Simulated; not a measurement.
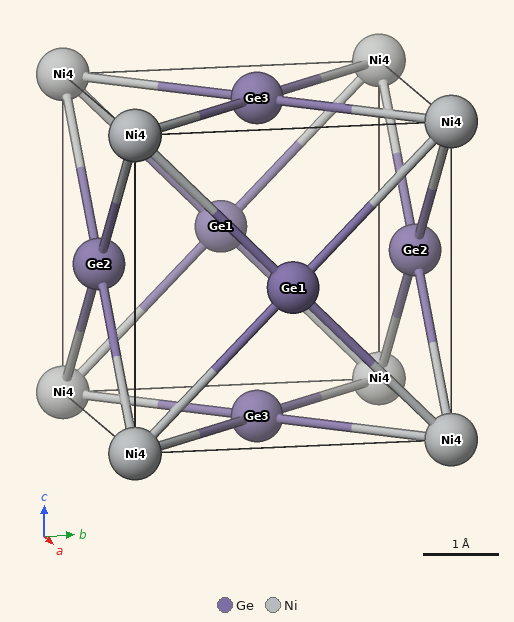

**Figure 1.** The structure as given in the input (ball-and-stick view of the cell of the calculation, seen slightly off an axis; atoms are numbered from 1 in the order of the input). An atom can appear more than once, as a periodic image.

# Two runs on NiGe3

System: NiGe3 (Pm-3m, 4 atoms in the cell).
Method of the first run: DFT PBEsol, scalar-relativistic, plane waves, PAW, spin-polarised.

The structure was built on a prototype by a generator; it need not be a known phase. Text and figures count atoms from 1; the logs count them from 0 in places.

Input, the first run:
```yaml
crystal:
  lattice:
    - [4.3257252711, 0.0, 0.0]
    - [0.0, 4.3257252711, 0.0]
    - [0.0, 0.0, 4.3257252711]
  atoms:
    - { symbol: Ge, position: [0.0, 0.5, 0.5] }
    - { symbol: Ge, position: [0.5, 0.0, 0.5] }
    - { symbol: Ge, position: [0.5, 0.5, 0.0] }
    - { symbol: Ni, position: [0.0, 0.0, 0.0], spin: 2.5 }
basis:
  ecutwfc: 420
kpoints:
  mp_grid: { grid: [10, 10, 10] }
hamiltonian:
  xc: pbesol
scf:
  occupations: { method: gaussian, width: 0.1 }
  lower_state_search: "off"
output:
  forces: true
  stress: true
  eigenvalues: true
  populations: true
magnetization:
  spin_polarized: true
```

Launched with:
```bash
dft run input.yaml --threads 1 --pin off --max-ram 2560MiB --backend cpu --events-out ev --progress --plain --runs-dir out
```

Hardware: 1 thread of Intel Xeon @ 2.50GHz (Skylake/Cascade Lake), 189 GiB of memory available, shared host.

Output, shortened to warnings, some set-up lines, iterations and results (the first run):
```
WARN: the starting moments were not kept: the SCF closed with an absolute magnetisation of 1.7e-6 μB, where they sum to 2.5 μB in size (1 site). That is at most 0.1 of that sum. Measured as dr2_m measures the in/out step, that magnetisation stands 1.2e-12 eV from none, at or under the dr2_threshold of 1.0e-7 eV: it is no larger than a step whose dr2_m would equal this threshold. The system may …
Basis set: ecut = 420 eV, 1575 PW (Γ), exchange–correlation on 60×60×60 points (8 copies of the dense FFT grid, shifted against one another)
Symmetry: 48 space group operations
k-points: 56 of 1000
Initial density: superposition of atomic densities (chi_scale 0.1, normalization cell)
[...]
SCF iter   1: F=—  HF=-18564.634125 eV  |F-HF|=—  |Δ(HF+E_count)|=         —  Δρ=1.88e-1 (↑3.58e-2 ↓1.88e-1)  dr2=1.82e1  dr2_m=9.08e0  M=0.225 μB ∫|m|=0.310 μB  β_m=0.30  …
SCF iter   2: F=—  HF=-18563.821108 eV  |F-HF|=—  |Δ(HF+E_count)|=   8.13e-1  Δρ=8.10e-2 (↑8.10e-2 ↓2.97e-2)  dr2=5.75e0  dr2_m=5.70e-1  M=1.084 μB ∫|m|=1.318 μB  β_m=0.30  …
SCF iter   3: F=—  HF=-18563.562117 eV  |F-HF|=—  |Δ(HF+E_count)|=   2.59e-1  Δρ=9.13e-2 (↑3.19e-2 ↓9.13e-2)  dr2=3.79e0  dr2_m=2.77e0  M=0.334 μB ∫|m|=0.491 μB  β_m=0.30  …
SCF iter   4: F=—  HF=-18567.284151 eV  |F-HF|=—  |Δ(HF+E_count)|=    3.72e0  Δρ=2.59e-1 (↑1.17e-1 ↓2.59e-1)  dr2=1.08e2  dr2_m=3.84e0  M=2.635 μB ∫|m|=2.881 μB  β_m=1.00  …
SCF iter   5: F=—  HF=-18562.308421 eV  |F-HF|=—  |Δ(HF+E_count)|=    4.98e0  Δρ=1.35e-1 (↑8.21e-2 ↓1.35e-1)  dr2=2.40e0  dr2_m=8.72e0  M=0.454 μB ∫|m|=0.672 μB  β_m=0.30  …
[... 11 lines ...]
SCF iter  17: F=—  HF=-18563.484711 eV  |F-HF|=—  |Δ(HF+E_count)|=   2.05e-6  Δρ=5.86e-5 (↑5.86e-5 ↓1.77e-5)  dr2=4.24e-6  dr2_m=3.22e-7  M=0.000 μB ∫|m|=0.001 μB  β_m=0.91  …
SCF iter  18: F=—  HF=-18563.484711 eV  |F-HF|=—  |Δ(HF+E_count)|=   1.40e-7  Δρ=9.84e-6 (↑9.84e-6 ↓4.47e-6)  dr2=1.59e-7  dr2_m=5.74e-9  M=0.000 μB ∫|m|=0.000 μB  β_m=0.95  …
SCF iter  19: F=-18563.484711 eV  HF=-18563.484711 eV  |F-HF|=5.46e-11  |Δ(HF+E_count)|=   6.54e-9  Δρ=3.58e-7 (↑3.16e-7 ↓3.58e-7)  dr2=1.81e-10  dr2_m=6.18e-11  M=0.000 μB …
SCF iter  20: F=-18563.484711 eV  HF=-18563.484711 eV  |F-HF|=7.28e-11  |Δ(HF+E_count)|=  1.82e-11  Δρ=1.91e-7 (↑1.45e-7 ↓1.91e-7)  dr2=9.05e-11  dr2_m=1.05e-12  M=-0.000 μB …
SCF 1 converged in 20 iterations: F = -18563.484711 eV  dr2 = 9.05e-11
SCF converged after 20 iterations
Magnetization: -0.0000 μB (30.0000 up, 30.0000 down)
Absolute magnetization: 0.0000 μB (∫|ρ↑−ρ↓|, with the PAW one-centre terms)
Spin contamination: 0.0000 ħ² per cell (⟨S²⟩ above its minimum at these occupations)
Per-site moments (μB) at R_I (Å): [(-6.763551815856001e-8, 1.261734240007241), (-6.763551773121539e-8, 1.261734240007241), (-6.7635518192554e-8, 1.261734240007241), (-2.1375338795351256e-7, 1.261734240007241)]
Free energy (F): -18563.484711 eV
Harris-Foulkes:  -18563.484711 eV  (|F-HF|=7.28e-11)
Internal energy: -18563.474390 eV  (E = F + TS)
E sigma→0 (E₀):  -18563.479550 eV
Entropy (-TS):   -0.010322 eV (-2.580 meV/atom)
Fermi energy:    9.344108 eV
--- Per-component energies (eV) ---
  E_band       = -828.974960
  E_kinetic    = 605.771981
  E_local      = -11067.980011  (includes V_loc(G=0)·N_el)
  E_nonlocal   = 1896.548534
  E_hartree    = 4745.290595
  E_xc         = -302.610848
  E_vxc        = -294.090623  (∫ρ·V_xc dr)
  E_paw        = -7530.390937  (= ΣΔE_a)
  E_vpaw       = -1459.808298  (= ΣTr[D̂ρ^β])
  E_aug_tail   = 0.001569  (compensation charges beyond the density's cutoff)
  E_ewald      = -6913.056370
  E_core_change = 2.951098  (= ΣΔE_core)
  E_smearing   = -0.010322  (= −TS)
  E_closure    = -0.000000  (closes the sum)
  Σ components = -18563.484711   (vs F -18563.484711, Δ=0.00e0)
--- Forces (eV/Å), atoms counted from 1 ---
  atom   1  Ge     0.00000000     0.00000000     0.00000000
  atom   2  Ge    -0.00000000    -0.00000000    -0.00000000
  atom   3  Ge     0.00000000    -0.00000000     0.00000000
  atom   4  Ni    -0.00000000     0.00000000    -0.00000000
  max |Σ_I F_I| component: 3.23e-29 eV/Å
--- Stress (GPa, compression-positive) ---
      -14.301334      -0.000000       0.000000
       -0.000000     -14.301334       0.000000
        0.000000       0.000000     -14.301334
  P = ⅓ Tr σ = -14.3013 GPa (-143.013 kbar)
--- Löwdin populations: 4 sites ---
  site symbol       q [e]    m [muB]
     0     Ge     14.0970    -0.0000
     1     Ge     14.0970    -0.0000
     2     Ge     14.0970    -0.0000
     3     Ni     17.5071    -0.0000
  spilling = 0.003366 (of n_electrons = 60.000000)
```

For the second run the input was changed thus:
```diff
-    - { symbol: Ni, position: [0.0, 0.0, 0.0], spin: 2.5 }
+    - { symbol: Ni, position: [0.0, 0.0, 0.0] }
-  populations: true
-magnetization:
-  spin_polarized: true
```

How does the second run compare with the first run?

The energy is the same within 0.01 meV per atom. The SCF takes 7 iterations against 20. On the same kind of shared host the second run took about 0.22 times as long. The two runs start from different initial densities, which also moves the count.

Output, shortened to warnings, some set-up lines, iterations and results (the second run):
```
Basis set: ecut = 420 eV, 1575 PW (Γ), exchange–correlation on 60×60×60 points (8 copies of the dense FFT grid, shifted against one another)
Symmetry: 48 space group operations
k-points: 56 of 1000
Initial density: superposition of atomic densities (neutral atoms: chi_scale 0, normalization atom), corrected by the library's trained network
[...]
SCF iter   1: F=—  HF=-18563.491185 eV  |F-HF|=—  |Δ(HF+E_count)|=         —  Δρ=1.22e-2  dr2=8.62e-2  ethr=1.77e-3  ⟨swp⟩=5.2  Hψ=6710  notcnv=0
SCF iter   2: F=—  HF=-18563.485411 eV  |F-HF|=—  |Δ(HF+E_count)|=   5.77e-3  Δρ=4.17e-3  dr2=1.13e-2  ethr=1.44e-4  ⟨swp⟩=1.6  Hψ=2518  notcnv=0
SCF iter   3: F=—  HF=-18563.484693 eV  |F-HF|=—  |Δ(HF+E_count)|=   7.19e-4  Δρ=7.30e-4  dr2=4.39e-4  ethr=1.88e-5  ⟨swp⟩=1.0  Hψ=1954  notcnv=0  defer=1
SCF iter   4: F=—  HF=-18563.484639 eV  |F-HF|=—  |Δ(HF+E_count)|=   5.31e-5  Δρ=1.83e-4  dr2=3.80e-5  ethr=7.31e-7  ⟨swp⟩=2.1  Hψ=3493  notcnv=0  defer=1
SCF iter   5: F=—  HF=-18563.484713 eV  |F-HF|=—  |Δ(HF+E_count)|=   7.36e-5  Δρ=1.07e-4  dr2=1.16e-5  ethr=6.33e-8  ⟨swp⟩=2.0  Hψ=3389  notcnv=0  defer=1
SCF iter   6: F=—  HF=-18563.484712 eV  |F-HF|=—  |Δ(HF+E_count)|=   1.45e-6  Δρ=2.77e-5  dr2=1.28e-6  ethr=1.94e-8  ⟨swp⟩=1.8  Hψ=2075  notcnv=0  defer=1
SCF iter   7: F=-18563.484711 eV  HF=-18563.484711 eV  |F-HF|=6.19e-8  |Δ(HF+E_count)|=   4.15e-7  Δρ=9.00e-6  dr2=9.46e-8  ethr=1.67e-10  ⟨swp⟩=5.8  Hψ=8728  notcnv=0
SCF 1 converged in 7 iterations: F = -18563.484711 eV  dr2 = 9.46e-8
SCF converged after 7 iterations
Free energy (F): -18563.484711 eV
Harris-Foulkes:  -18563.484711 eV  (|F-HF|=6.19e-8)
Internal energy: -18563.474390 eV  (E = F + TS)
E sigma→0 (E₀):  -18563.479550 eV
Entropy (-TS):   -0.010321 eV (-2.580 meV/atom)
Fermi energy:    9.344072 eV
--- Per-component energies (eV) ---
  E_band       = -828.978222
  E_kinetic    = 605.771987
  E_local      = -11067.998914  (includes V_loc(G=0)·N_el)
  E_nonlocal   = 1896.552462
  E_hartree    = 4745.306663
  E_xc         = -302.610401
  E_vxc        = -294.090045  (∫ρ·V_xc dr)
  E_paw        = -7530.392484  (= ΣΔE_a)
  E_vpaw       = -1459.808703  (= ΣTr[D̂ρ^β])
  E_aug_tail   = 0.001569  (compensation charges beyond the density's cutoff)
  E_ewald      = -6913.056370
  E_core_change = 2.951098  (= ΣΔE_core)
  E_smearing   = -0.010321  (= −TS)
  E_closure    = -0.000000  (closes the sum)
  Σ components = -18563.484711   (vs F -18563.484711, Δ=0.00e0)
--- Forces (eV/Å), atoms counted from 1 ---
  atom   1  Ge     0.00000000     0.00000000    -0.00000000
  atom   2  Ge     0.00000000    -0.00000000     0.00000000
  atom   3  Ge     0.00000000    -0.00000000     0.00000000
  atom   4  Ni     0.00000000    -0.00000000     0.00000000
  max |Σ_I F_I| component: 9.31e-29 eV/Å
--- Stress (GPa, compression-positive) ---
      -14.301095       0.000000       0.000000
        0.000000     -14.301095       0.000000
        0.000000       0.000000     -14.301095
  P = ⅓ Tr σ = -14.3011 GPa (-143.011 kbar)
```

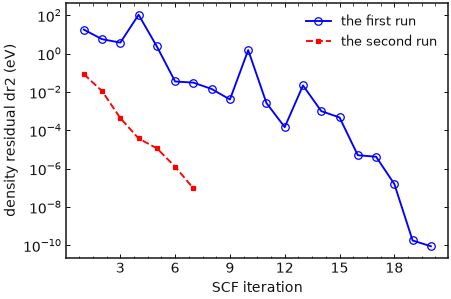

**Figure 2.** Convergence of the two runs: density residual dr2 against the SCF iteration. The first run takes 20 iterations in all, and the second run takes 7.

The two runs side by side:

| quantity | the first run | the second run |
| --- | --- | --- |
| outcome | converged | converged |
| free energy per atom (eV) | −4640.8712 | −4640.8712 |
| energy per atom, smearing taken to zero (eV) | −4640.8699 | −4640.8699 |
| gap on the mesh (eV) | 0.00 | 0.00 |
| net moment of the cell (μB) | 0.00 | – |
| absolute moment of the cell (μB) | 0.00 | – |
| pressure (GPa) | −14.30 | −14.30 |
| largest force (eV/Å) | 0.000 | 0.000 |
| SCF iterations | 20 | 7 |
| irreducible k-points | 56 | 56 |
| plane waves at Γ | 1575 | 1575 |
| wall time (shared host) | 67 s | 15 s |

For both runs: The cell is under a tension of 14.3 GPa at this level, so it is not at its volume of zero pressure. For the first run: Warnings: starting moments were lost or changed. For the second run: The run has no spin polarisation, so a magnetic state may lie lower.
